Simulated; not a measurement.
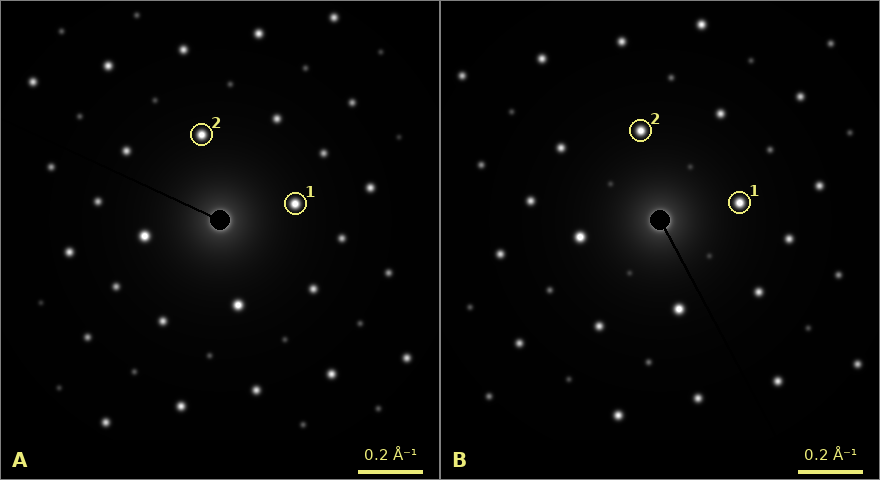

Kinematic electron diffraction patterns (200 kV, B = 0.5 Å², same scale) along [100] of the run's own cell, for the start and the end of one relaxation of CsNbF6 with DFT, PAW plane waves, pbe. k mesh 4×4×4. The start is a generated model structure, and the relaxation ends in the nearest stationary point of its symmetry, not necessarily the ground state. Spot 1 is 0 -1 1 and spot 2 is 0 -1 -1 in both.

Start structure:

```yaml
crystal:
  lattice:
    - [3.88184, 2.24118, 2.70478]
    - [-3.88184, 2.24118, 2.70478]
    - [0.00000, -4.48236, 2.70478]
  atoms:
    - { symbol: Cs, position: [0.50000, 0.50000, 0.50000] }
    - { symbol: Nb, position: [0.00000, 0.00000, 0.00000] }
    - { symbol: F, position: [0.19930, 0.28390, 0.91790] }
    - { symbol: F, position: [0.91790, 0.19930, 0.28390] }
    - { symbol: F, position: [0.28390, 0.91790, 0.19930] }
    - { symbol: F, position: [0.80070, 0.71610, 0.08210] }
    - { symbol: F, position: [0.08210, 0.80070, 0.71610] }
    - { symbol: F, position: [0.71610, 0.08210, 0.80070] }
```

Question: Which pattern belongs to the start structure, and which to the relaxed one?

Answer: B is the start: its cell gives d(1) = 3.882 Å, d(2) = 3.474 Å and an angle of 90.0°. A is the relaxed structure, with d(1) = 4.116 Å (+6.0 %), d(2) = 3.639 Å (+4.8 %) and 90.0°.

Question: Name reflections whose intensity changes strongly on relaxation.

Answer: 0 2 -1 goes from 2.9 to 12 % of the strongest spot; 0 3 -1 goes from 19 to 9.1 % of the strongest spot; 0 1 -2 goes from 27 to 15 % of the strongest spot.

Question: What did the relaxation do to the structure and the energy?

Answer: The volume changed by +17.2 % to 20.69 Å³ an atom; with the mean shift removed, the atoms moved by up to 0.32 Å relative to the cell; the space group stayed R-3 (No. 148); the free energy fell by 85 meV an atom. Relaxed cell: a = 5.527 Å, b = 5.527 Å, c = 5.527 Å, α = 96.27°, β = 96.27°, γ = 96.27°.

Time and hardware: the run behind this (8 atoms in its input) took 2.9 min on 2 threads (processor not recorded). Launch command: `dft run input.yaml --threads 2 --pin off --max-ram 2560MiB --backend cpu --events-out ev --progress --plain --runs-dir out`. The program was a development build.
